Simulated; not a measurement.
## ZrSe2: band-structure calculation (part 2 of 2)

ZrSe2 (P-3m1, 3 atoms in the cell); DFT, r2SCAN0, plane waves, PAW, no spin polarisation; cutoff 500 eV, 6×6×4 k-mesh, fixed occupations. The structure was built on a prototype by a generator. The geometry comes from this level: r2scan-rvv10.

Geometry of the input (Å; fractional positions):
```
3.7881  0.0000  0.0000
-1.8941  3.2806  0.0000
0.0000  0.0000  6.1800
Zr 0.0000  0.0000  0.0000
Se 0.3333  0.6667  0.2538
Se 0.6667  0.3333  0.7462
```

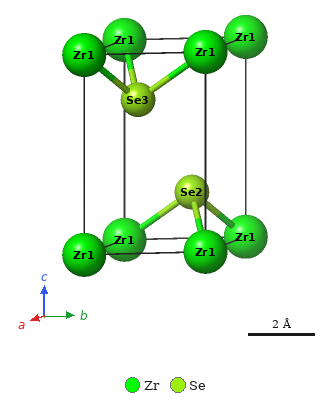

*The input geometry (ball-and-stick view of the cell of the calculation, seen slightly off an axis; atoms are numbered from 1 in the order of the input).*

**Output, continued**
```
--- Stress (GPa, compression-positive) ---
        0.316568       0.000000      -0.000000
        0.000000       0.316568       0.000000
       -0.000000       0.000000      -0.035692
  P = ⅓ Tr σ = 0.1991 GPa (1.991 kbar)
--- Band table (eV; the first three rows and the last of 24) ---
  k-point 0: bands = ["-46.3558", "-43.3149", "-43.3149", "-43.3145", "-43.3145", "-43.3097", "-43.3094", "-43.3046", "-43.3046", "-43.3045", "-43.3045", "-22.5087", "-22.3736", "-22.3736", "-7.0023", "-5.5226", "2.5315", "4.8023", "4.8023", "7.8872", "7.8872", "7.9400", "10.6159", "10.6159", "11.1878", "13.8802"]
  k-point 1: bands = ["-46.3558", "-43.3149", "-43.3149", "-43.3145", "-43.3145", "-43.3097", "-43.3094", "-43.3046", "-43.3046", "-43.3044", "-43.3044", "-22.5087", "-22.3736", "-22.3736", "-6.8702", "-5.7276", "3.0509", "4.8311", "4.8311", "6.8108", "7.7856", "7.7856", "10.6009", "10.6009", "11.5123", "14.1094"]
  k-point 2: bands = ["-46.3558", "-43.3148", "-43.3148", "-43.3146", "-43.3146", "-43.3096", "-43.3095", "-43.3047", "-43.3047", "-43.3044", "-43.3044", "-22.5089", "-22.3736", "-22.3736", "-6.6724", "-5.9952", "3.9136", "4.8613", "4.8613", "5.5344", "7.6865", "7.6865", "10.5851", "10.5851", "11.6555", "14.3543"]
  k-point 23: bands = ["-46.3414", "-43.3150", "-43.3147", "-43.3147", "-43.3116", "-43.3091", "-43.3091", "-43.3041", "-43.3041", "-43.3040", "-43.3039", "-22.5310", "-22.5310", "-22.4496", "-5.5907", "-5.5907", "3.6612", "3.6612", "4.0869", "5.1180", "5.5792", "5.5792", "11.5301", "11.9207", "11.9207", "14.5681"]
```

**File rho_z.tsv**
```
# z_ang	rho[e/angstrom^3]
# format = dft-planar-average/11
# lattice	3.788112595	0.000000000	0.000000000
# lattice	-1.894056298	3.280601740	0.000000000
# lattice	0.000000000	0.000000000	6.180047338
# sites	3
# site	40	0.000000000	0.000000000	0.000000000
# site	34	-0.000000000	2.187067826	1.568561734
# site	34	1.894056298	1.093533913	4.611485604
0.000000	6.995137e-1
0.128751	6.941279e-1
0.257502	6.686628e-1
0.386253	6.097926e-1
0.515004	5.241271e-1
0.643755	4.392381e-1
0.772506	3.839042e-1
0.901257	3.824437e-1
1.030008	4.601529e-1
1.158759	6.537178e-1
1.287510	9.877296e-1
1.416261	1.378627e0
1.545012	1.599584e0
1.673763	1.474892e0
1.802514	1.095357e0
1.931265	7.010466e-1
2.060016	4.298715e-1
2.188767	2.766462e-1
2.317518	1.922256e-1
2.446269	1.406646e-1
2.575020	1.033562e-1
2.703771	7.603067e-2
2.832522	5.796985e-2
2.961273	4.766278e-2
3.090024	4.438416e-2
3.218775	4.766278e-2
3.347526	5.796985e-2
3.476277	7.603067e-2
3.605028	1.033562e-1
3.733779	1.406646e-1
3.862530	1.922256e-1
3.991281	2.766462e-1
4.120032	4.298715e-1
4.248783	7.010466e-1
4.377534	1.095357e0
4.506285	1.474892e0
4.635036	1.599584e0
4.763786	1.378627e0
4.892537	9.877296e-1
5.021288	6.537178e-1
5.150039	4.601529e-1
5.278790	3.824437e-1
5.407541	3.839042e-1
5.536292	4.392381e-1
5.665043	5.241271e-1
5.793794	6.097926e-1
5.922545	6.686628e-1
6.051296	6.941279e-1
```

**File v_z.tsv**
```
# z_ang	v_es[eV]	v_tot[eV]
# format = dft-planar-average/11
# xc	r2scan0
# density_cutoff_ev	2000
# datasets	Zr=:simpson_from_first_knot:soft:fock:shift=0	Se=:simpson_from_first_knot:soft:fock:shift=0
# lattice	3.788112595	0.000000000	0.000000000
# lattice	-1.894056298	3.280601740	0.000000000
# lattice	0.000000000	0.000000000	6.180047338
# sites	3
# site	40	0.000000000	0.000000000	0.000000000
# site	34	-0.000000000	2.187067826	1.568561734
# site	34	1.894056298	1.093533913	4.611485604
0.000000	-4.423041e0	-1.394322e1
0.128751	-4.047030e0	-1.355403e1
0.257502	-2.980131e0	-1.248060e1
0.386253	-1.401960e0	-1.090365e1
0.515004	4.054197e-1	-8.942398e0
0.643755	1.979328e0	-7.141987e0
0.772506	3.018244e0	-5.919548e0
0.901257	3.665667e0	-5.104252e0
1.030008	4.219869e0	-4.547430e0
1.158759	4.795880e0	-4.093971e0
1.287510	5.341124e0	-3.672994e0
1.416261	5.822915e0	-3.244847e0
1.545012	6.242906e0	-2.757320e0
1.673763	6.623944e0	-2.201598e0
1.802514	7.002448e0	-1.539792e0
1.931265	7.431321e0	-7.279036e-1
2.060016	7.991417e0	2.842282e-1
2.188767	8.819459e0	1.623791e0
2.317518	9.998877e0	3.354960e0
2.446269	1.134462e1	5.230140e0
2.575020	1.243969e1	6.828217e0
2.703771	1.310488e1	7.948973e0
2.832522	1.349288e1	8.719420e0
2.961273	1.370552e1	9.258993e0
3.090024	1.377258e1	9.474975e0
3.218775	1.370552e1	9.258993e0
3.347526	1.349288e1	8.719420e0
3.476277	1.310488e1	7.948973e0
3.605028	1.243969e1	6.828217e0
3.733779	1.134462e1	5.230140e0
3.862530	9.998877e0	3.354960e0
3.991281	8.819459e0	1.623791e0
4.120032	7.991417e0	2.842282e-1
4.248783	7.431321e0	-7.279036e-1
4.377534	7.002448e0	-1.539792e0
4.506285	6.623944e0	-2.201598e0
4.635036	6.242906e0	-2.757320e0
4.763786	5.822915e0	-3.244847e0
4.892537	5.341124e0	-3.672994e0
5.021288	4.795880e0	-4.093971e0
5.150039	4.219869e0	-4.547430e0
5.278790	3.665667e0	-5.104252e0
5.407541	3.018244e0	-5.919548e0
5.536292	1.979328e0	-7.141987e0
5.665043	4.054197e-1	-8.942398e0
5.793794	-1.401960e0	-1.090365e1
5.922545	-2.980131e0	-1.248060e1
6.051296	-4.047030e0	-1.355403e1
```

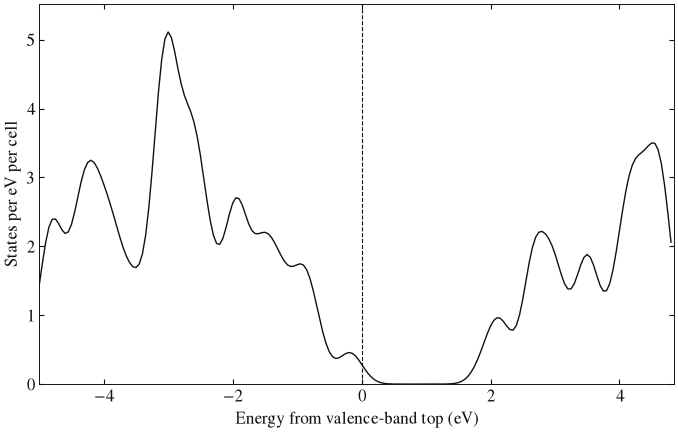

*Density of states (the curve is built from the levels of the k mesh with Gaussians 0.4 eV wide, which also blur the band edges), with energies from the valence-band top.*

There is a gap of 1.83 eV on the k-point mesh. Small ripples come from the finite k-point mesh.

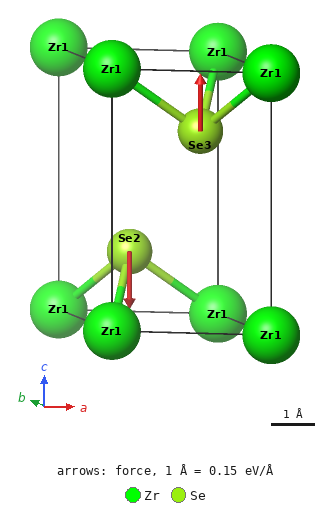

*Forces on the atoms as red arrows (ball-and-stick view of the cell of the calculation, seen slightly off an axis; atoms are numbered from 1 in the order of the input).*

The largest act on Se2, Se3 (0.20 eV/Å). The geometry is not a stationary point of this energy.

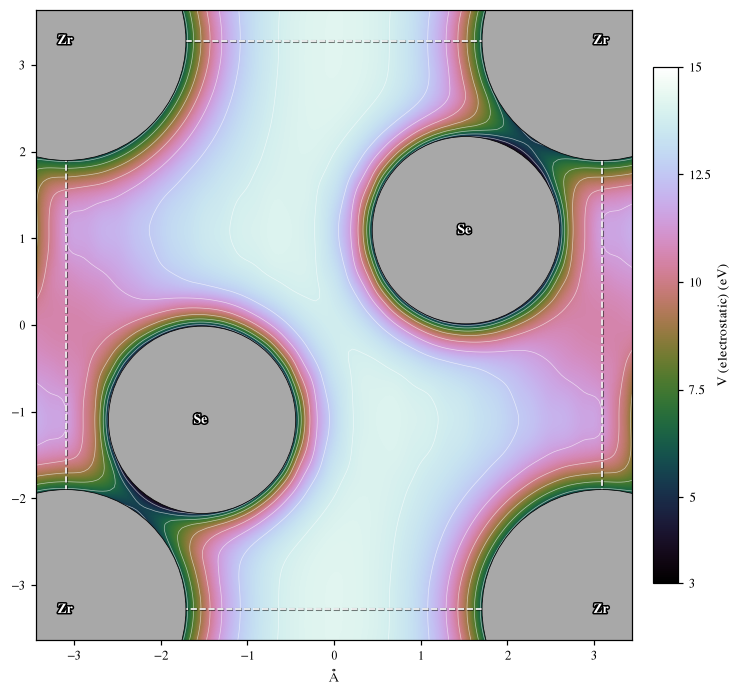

*Electrostatic potential energy of an electron on the (110) plane of the conventional cell. Grey discs, where drawn, cover atomic cores.*

Atoms in the plane: Zr and Se. Outside the cores the potential energy rises away from the atoms and is highest about 2.5 Å from the nearest atoms; outside the discs it spans about 11 eV, and its zero is arbitrary. The plotted fields are those of the smooth pseudo-waves, so they aren't physical inside the PAW spheres.

**Results in brief**

```tsv
quantity	value
outcome	converged
space group (tolerance 0.01 Å)	P-3m1 (164)
electrons treated	44
free energy	−15154.0999 eV
Fermi energy	7.940 eV
gap on the k-point mesh	1.83 eV
pressure	0.20 GPa
largest force (length of the vector)	0.204 eV/Å
hardware	4 threads of Arm Neoverse V1, 24 GiB of memory available, shared host
wall time	1.9 min (CPU time 7.3 min)
peak memory	3.1 GiB
```

**Remarks**

The program warns: the exchange loop's threshold is looser than advised for the stress; the SCF threshold is looser than advised for the printed stress.
